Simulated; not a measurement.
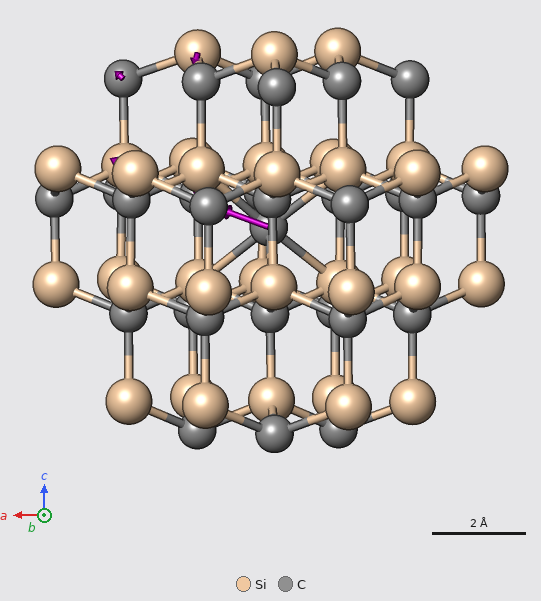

This is a relaxation of a defect cell of composition Si128C129 (cell charge −2). The starting structure is drawn; purple arrows show the displacements, at their true length.

The picture is a ball-and-stick view of the atoms within 5.0 Å of the atom that moves most (axes of the cell of the calculation (origin shifted)), seen from a free direction.

Computed with DFT, PBEsol, PAW, plane waves. Set-up: plane-wave cutoff 420 eV; k-point mesh 1 × 1 × 1; mesh shifted by (0.25, 0.25, 0.25); no spin polarisation; atoms relaxed in a fixed cell; force threshold 0.03 eV/Å; at most 80 steps.

> Atoms of which element are displaced furthest, and by how much?

Carbon: up to 1.31 Å, against 0.42 Å for silicon.

> Describe the change and its energy.

The energy falls by 10.471 eV per cell of the calculation in 14 geometry steps. Largest force component: 2.1 eV/Å at the start, 0.018 eV/Å at the end. A C atom moves most: 1.31 Å roughly along [3 −2 1]. Largest moves by element: C 1.31 Å, Si 0.42 Å. The cell stays as it was. Near-neighbour distances that change, for instance: C–Si 3.086 → 1.941 Å, C–Si 1.871 → 2.888 Å, C–Si 2.195 → 3.198 Å, C–Si 2.187 → 3.148 Å. New near contacts form, among them: C–C (1.86 → 1.46 Å), C–Si (3.09 → 1.94 Å). Near contacts open, among them: C–Si (1.87 → 2.89 Å), C–Si (2.18 → 3.13 Å), C–Si (2.19 → 3.15 Å), C–Si (2.20 → 3.20 Å). Bond angles that change, for instance: C–Si–C 56.1° → 95.6°, C–Si–C 55.4° → 94.8°, Si–C–Si 91.8° → 121.7°. Cost: 66 s on 1 × NVIDIA GB300 Max-Q with 8 threads of Arm Neoverse-V2, peak memory 3 GiB.

Limits of the set-up: the cell is charged, on a uniform background, and energies carry no finite-size correction.
